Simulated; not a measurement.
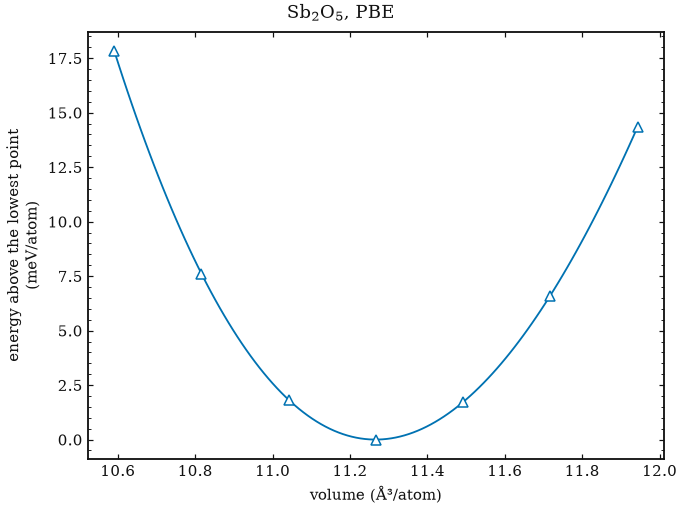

The figure shows the energy above the lowest point against volume for Sb₂O₅, space group Pn-3m (No. 224) (one of a set of cubic test structures, which need not be the stable phase).

How it was computed, with a development build: equation of state of a cubic crystal from periodic Kohn-Sham density functional theory without spin, third-order Birch-Murnaghan fit to the free energies; pressure corrected for the finite basis. Level: PBE.

```csv
setting,value
structure type,cubic X2O5
atoms in cell,14
space group number,224
lattice centring,simple cubic
k mesh,20×20×20
occupation method,Fermi–Dirac
occupation width,0.06123 eV
wave cutoff,420 eV
datasets,soft-1 PAW
density tolerance,1.6e-07 eV
bands,74
density cutoff ratio,4
search for lower states,default
```

From this curve and the settings, what does the calculation give for the pressure at the same points?

The pressure falls from 9.0 GPa at volume 10.59 Å³/atom to −6.4 GPa at 11.94 Å³/atom, and changes sign near 11.27 Å³/atom.

```tsv
volume (Å³/atom)	pressure (GPa)
10.59	9.0
10.82	5.6
11.04	2.7
11.27	0.0
11.49	-2.4
11.72	-4.5
11.94	-6.4
```

Note: cubic model structure, not the ambient form.
